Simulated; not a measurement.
Band-structure calculation of PtTe2

System: PtTe2 (C2/m, 3 atoms in the cell).
Method: DFT PBE, scalar-relativistic, plane waves, PAW, no spin polarisation.

The structure was made by a generator, so it may or may not be a known phase. Figures and captions count atoms from 1; the log counts them from 0 in places.

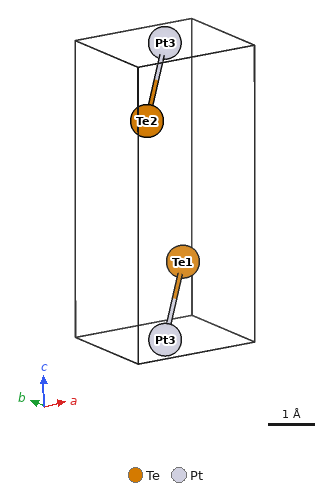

Fig. 1: The structure as given in the input (ball-and-stick view of the cell of the calculation, seen slightly off an axis; atoms are numbered from 1 in the order of the input).

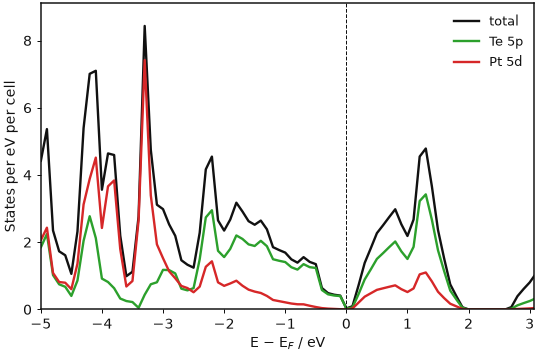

Fig. 2: Density of states (projected on Löwdin-orthogonalised atomic shells), with energies from the Fermi level.

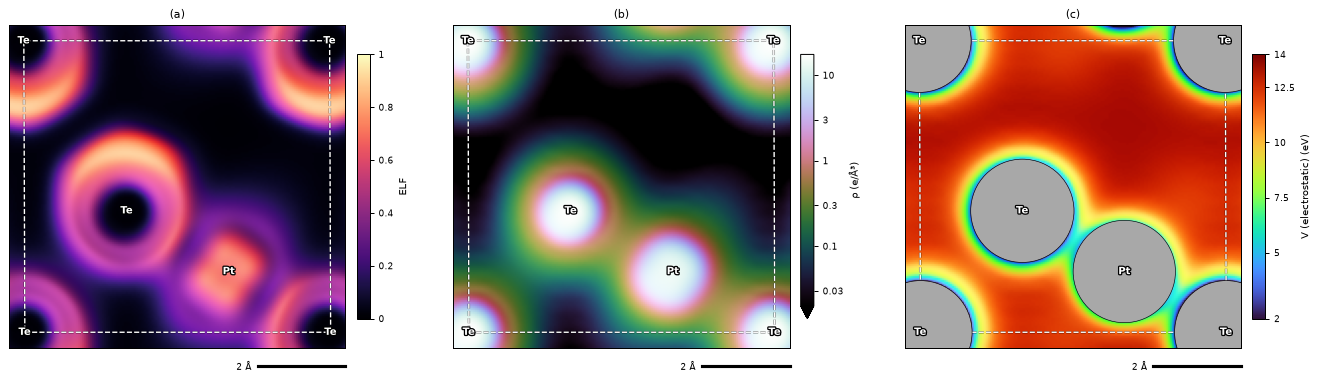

Fig. 3: (a) ELF; (b) valence pseudo-density; (c) electrostatic potential (local pseudopotential plus Hartree) felt by an electron on the (010) plane of the conventional cell. Grey discs, where drawn, cover atomic cores. Atoms in the plane: Te and Pt. Te–Pt (2.71 Å): ρ is about 0.48 e/Å³ halfway; the ELF is about 0.55 at the midpoint. Away from the nuclei the density in this plane falls to 0.005 e/Å³ at its lowest. The strong features right at Pt lie inside the PAW spheres (semicore, d or f shells) and say nothing about bonding. Outside the cores the potential energy rises away from the atoms and is highest about 2.9 Å from the nearest atoms; outside the discs it spans about 11 eV, and its zero is arbitrary. In a PAW calculation such maps are meaningful between the atoms, not at the nuclei.

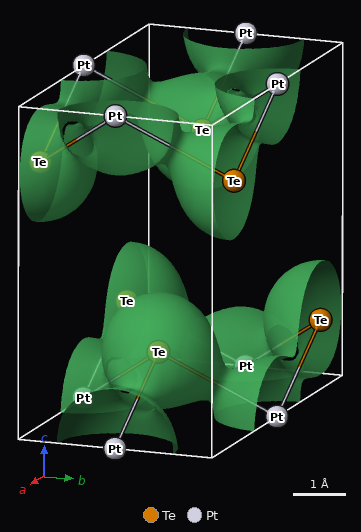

Fig. 4: Isosurface of the valence electron density at 0.4 e/Å³ (green), seen slightly off an axis. Sticks mark near contacts. The outline is the cell set on symmetry axes. At this value the density is joined into sheets; it holds about 85 % of the electrons treated as valence (semicore included). On the grid the lowest density along these lines, outside the cores, is 0.48 e/Å³ (Te–Pt, 2.71 Å).

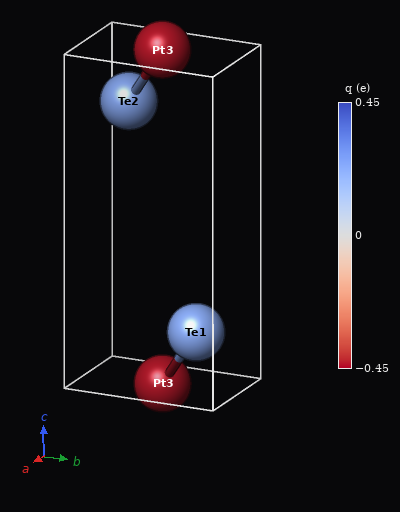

Fig. 5: Bader charges, as the colour of each atom (ball-and-stick view of the cell of the calculation, seen slightly off an axis; atoms are numbered from 1 in the order of the input). By element: Te +0.21 and Pt −0.43 e.

These pictures come from the run below.

## Input
```yaml
crystal:
  lattice:
    - [3.4877102957, -2.0161947048, 0.1580005593]
    - [3.4877102957, 2.0161947048, 0.1580005593]
    - [-0.2783655708, 0.0, 6.6498432513]
  atoms:
    - { symbol: Te, position: [0.8326962648, 0.8326962648, 0.2083245366] }
    - { symbol: Te, position: [0.1673037352, 0.1673037352, 0.7916754634] }
    - { symbol: Pt, position: [0.5, 0.5, 0.0] }
basis:
  ecutwfc: 420
kpoints:
  mp_grid: { grid: [10, 10, 6] }
  band_path:
    path:
      - [[0.0, 0.0, 0.0], [0.33337558, -0.33337558, 0.0]]
      - [[-0.33337558, -0.66662442, 0.0], [-0.5, -0.5, 0.0], [0.0, 0.0, 0.0], [-0.5, -0.5, -0.5], [-0.33307511, -0.66692489, -0.5]]
      - [[0.33307511, -0.33307511, -0.5], [0.0, 0.0, -0.5], [0.0, 0.0, 0.0]]
      - [[0.0, -0.5, -0.5], [0.0, 0.0, 0.0], [0.0, -0.5, 0.0]]
    npoints: 14
hamiltonian:
  xc: pbe
scf:
  occupations: { method: gaussian, width: 0.01 }
  n_extra_bands: 7
output:
  forces: true
  stress: true
  eigenvalues: true
  populations: true
  dos: { projected: true, de: 0.02, nscf_kmesh: { grid: [12, 12, 8] } }
  bader: true
  write_density: true
  write_potential: true
  elf: true
  volumetric_format: npy
```

Command:
```bash
dft run input.yaml --threads 1 --pin off --max-ram 2560MiB --backend cpu --events-out ev --progress --plain --runs-dir out
```

## Log
```
scf.n_extra_bands = 7 over 25 filled bands (N_el = 50.0): the run solves 32 bands
Engine: dft, x86_64-unknown-linux-gnu
Pseudopotentials: kind: paw
Pseudopotential: Te, paw, valence charge 16, recommended cutoff 420 eV (normal), Te.paw
Pseudopotential: Pt, paw, valence charge 18, recommended cutoff 420 eV (normal), Pt.paw
Functional definition: PBE
  parameter kappa = 0.804
  parameter beta = 0.06672455060314922
  exchange = pbe_x(kappa = kappa, mu = beta*pi^2/3)
  correlation = pbe_c(beta = beta)
Crystal: 3 atoms, lattice volume = 93.699 Å³
Basis set: ecut = 420 eV, 1811 PW (Γ), exchange–correlation on 54×54×90 points (8 copies of the dense FFT grid, shifted against one another)
Bands: 32, of which v1, the nominal top of the filled ones, is band 25 counted from 1 (24 counted from 0)
Symmetry: 4 space group operations
Space group: C2/m (ITA 12), of the structure as read, at distance tolerance 4.5e-5 Å
k-points: 172 of 600
Non-local potential: Te, projectors of the file, l = 0: 2, l = 1: 2, l = 2: 2, l = 3: 2
Non-local potential: Pt, projectors of the file, l = 0: 3, l = 1: 2, l = 2: 2, l = 3: 1
PAW form: soft (Blöchl's): semilocal exchange-correlation on the pseudo side does not see the compensation charge
PAW one-centre angular grid: Te, 590 points (default); XC on 64 Gauss nodes
PAW one-centre angular grid: Pt, 590 points (default); XC on 64 Gauss nodes
Initial density: superposition of atomic densities (neutral atoms: chi_scale 0, normalization atom), corrected by the library's trained network
Initial wavefunctions: pseudopotential atomic-orbital guess
Functional: x = pbe(κ = 0.804, μ = 0.2195149727645171), c = pbe(β = 0.06672455060314922)
SCF iter   1: F=—  HF=-26484.034110 eV  |F-HF|=—  |Δ(HF+E_count)|=         —  Δρ=3.13e-3  dr2=9.93e-3  ethr=1.77e-3  ⟨swp⟩=7.2  Hψ=25512  notcnv=0
preconditioner: auto → Resta (q_TF=auto, 2.457 Å⁻¹)  ε∞=4.5  [insulator: Δε(μ)=0.175 eV  Ē_g=9.613 eV  σ=0.010 eV  W_gap=1.00  n_scr=22 (ndim 8)  ℏωp=18.0 eV  f_vac=0.165  D(μ)=0.00/eV (n_scr^D=0)  ε∞_Penn≈4.5]
SCF iter   2: F=—  HF=-26484.033172 eV  |F-HF|=—  |Δ(HF+E_count)|=   9.39e-4  Δρ=1.27e-3  dr2=3.92e-3  ethr=1.99e-5  ⟨swp⟩=2.8  Hψ=9872  notcnv=0  defer=343
SCF iter   3: F=—  HF=-26484.032846 eV  |F-HF|=—  |Δ(HF+E_count)|=   3.26e-4  Δρ=8.17e-4  dr2=9.55e-4  ethr=7.85e-6  ⟨swp⟩=2.0  Hψ=6448  notcnv=0  defer=343
SCF iter   4: F=—  HF=-26484.032797 eV  |F-HF|=—  |Δ(HF+E_count)|=   4.87e-5  Δρ=1.77e-4  dr2=4.69e-5  ethr=1.91e-6  ⟨swp⟩=2.0  Hψ=7589  notcnv=0  defer=343
SCF iter   5: F=—  HF=-26484.032842 eV  |F-HF|=—  |Δ(HF+E_count)|=   4.46e-5  Δρ=5.43e-5  dr2=5.59e-6  ethr=9.38e-8  ⟨swp⟩=2.0  Hψ=7176  notcnv=0  defer=343
SCF iter   6: F=—  HF=-26484.032851 eV  |F-HF|=—  |Δ(HF+E_count)|=   8.83e-6  Δρ=1.56e-5  dr2=4.41e-7  ethr=1.12e-8  ⟨swp⟩=2.0  Hψ=7053  notcnv=0  defer=343
SCF iter   7: F=-26484.032852 eV  HF=-26484.032852 eV  |F-HF|=5.19e-8  |Δ(HF+E_count)|=   1.33e-6  Δρ=4.88e-6  dr2=4.76e-8  ethr=2.00e-10  ⟨swp⟩=15.2  Hψ=41816  notcnv=0
SCF 1 converged in 7 iterations: F = -26484.032852 eV  dr2 = 4.76e-8
  greatest PAW one-centre occupation: 1.000 electrons in one spin orbital (limit 2), on the Pt atom at site 2 (counted from 0), in its partial waves of l = 0
NSCF: frozen V_eff on 130 k-points
NSCF: frozen V_eff on 320 k-points
SCF converged after 7 iterations
Free energy (F): -26484.032852 eV
Harris-Foulkes:  -26484.032852 eV  (|F-HF|=5.19e-8)
Internal energy: -26484.032852 eV  (E = F + TS)
E sigma→0 (E₀):  -26484.032852 eV
Fermi energy:    9.823235 eV
--- Per-component energies (eV) ---
  E_band       = -887.614582
  E_kinetic    = 998.426471
  E_local      = -6510.400588  (includes V_loc(G=0)·N_el)
  E_nonlocal   = -421.766513
  E_hartree    = 3303.199576
  E_xc         = -510.231740
  E_vxc        = -510.891848  (∫ρ·V_xc dr)
  E_paw        = -18779.118505  (= ΣΔE_a)
  E_vpaw       = -1049.391447  (= ΣTr[D̂ρ^β])
  E_aug_tail   = -0.000164  (compensation charges beyond the density's cutoff)
  E_ewald      = -4564.141388
  E_smearing   = -0.000000  (= −TS)
  E_closure    = 0.000000  (closes the sum)
  Σ components = -26484.032852   (vs F -26484.032852, Δ=0.00e0)
--- Forces (eV/Å), atoms counted from 1 ---
  atom   1  Te    -0.00111877    -0.00000000     0.00107681
  atom   2  Te     0.00111877     0.00000000    -0.00107681
  atom   3  Pt    -0.00000000     0.00000000     0.00000000
  max |Σ_I F_I| component: 5.05e-29 eV/Å
--- Stress (GPa, compression-positive) ---
        0.028801      -0.000000      -0.004668
       -0.000000       0.022811      -0.000000
       -0.004668      -0.000000      -0.034730
  P = ⅓ Tr σ = 0.0056 GPa (0.056 kbar)
--- Band table (eV; the first three rows and the last of 172) ---
  k-point 0: bands = ["-89.3817", "-43.6179", "-43.6177", "-43.5500", "-27.5327", "-27.5327", "-27.5312", "-27.5311", "-27.5070", "-27.5070", "-27.4973", "-27.4973", "-27.4910", "-27.4909", "-3.4573", "-1.3643", "4.0563", "4.3408", "4.3416", "6.0880", "6.0889", "7.2474", "9.3533", "9.3538", "9.6507", "11.5757", "11.5793", "13.4305", "13.5921", "15.7206", "15.7256", "17.4507"]
  k-point 1: bands = ["-89.3817", "-43.6179", "-43.6177", "-43.5500", "-27.5327", "-27.5327", "-27.5312", "-27.5311", "-27.5070", "-27.5070", "-27.4973", "-27.4973", "-27.4910", "-27.4908", "-3.4384", "-1.4155", "4.1823", "4.3420", "4.3427", "6.0876", "6.0885", "7.2918", "9.2880", "9.3363", "9.3374", "11.6119", "11.6135", "13.4680", "13.9363", "15.6801", "15.6837", "17.2255"]
  k-point 2: bands = ["-89.3817", "-43.6179", "-43.6177", "-43.5500", "-27.5327", "-27.5327", "-27.5312", "-27.5312", "-27.5069", "-27.5069", "-27.4974", "-27.4974", "-27.4911", "-27.4908", "-3.3985", "-1.5175", "4.3445", "4.3450", "4.4519", "6.0868", "6.0877", "7.4582", "8.5520", "9.3023", "9.3062", "11.6823", "11.6847", "13.5685", "14.5515", "15.5977", "15.5986", "16.7566"]
  k-point 171: bands = ["-89.3817", "-43.6208", "-43.6187", "-43.5498", "-27.5336", "-27.5303", "-27.5292", "-27.5282", "-27.5066", "-27.5054", "-27.5010", "-27.4983", "-27.4885", "-27.4883", "-1.7800", "-1.6594", "3.2262", "4.7289", "5.2622", "5.3164", "6.4203", "6.4806", "6.7292", "7.3338", "8.1429", "11.1463", "11.2272", "12.5318", "14.1551", "14.9977", "16.3907", "17.7990"]
--- Löwdin populations: 3 sites ---
  site symbol       q [e]
     0     Te     16.0206
     1     Te     16.0206
     2     Pt     17.7233
  spilling = 0.004710 (of n_electrons = 50.000000)
--- Bader charges: 3 sites ---
  site symbol  charge [e]  shift [e]
     0     Te      0.2150     0.0003
     1     Te      0.2150     0.0003
     2     Pt     -0.4301     0.0005
  estimated error of the sums over rays = 3.0e-4 e
```

## File bader_charges.tsv
```
# site	symbol	x_ang	y_ang	z_ang	partial_charge_e	electrons	volume_ang3	relative_density_drop	shared_charge_e	partial_wave_shift_e
# quadrature_error_electrons = 3.0e-4
0	Te	5.7504	0.0000	1.6485	0.21503	51.78497	35.85	-	0.21503	0.00027
1	Te	0.9466	0.0000	5.3174	0.21504	51.78496	35.85	-	0.21504	0.00027
2	Pt	3.4877	0.0000	0.1580	-0.43007	78.43007	21.67	-	-0.43007	0.00054
```

## Results in brief

```tsv
quantity	value
outcome	converged
space group (tolerance 0.01 Å)	C2/m (12)
electrons treated	50
free energy	−26484.0329 eV
Fermi energy	9.823 eV
gap on the k-point mesh	0.15 eV
gap on the band path	0.05 eV
pressure	0.01 GPa
largest force (length of the vector)	0.002 eV/Å
hardware	1 thread of Intel Xeon (Granite Rapids), 32 GiB of memory available, shared host
wall time	49 s
peak memory	0.88 GiB
```

Spin–orbit coupling is left out, which matters for Pt.
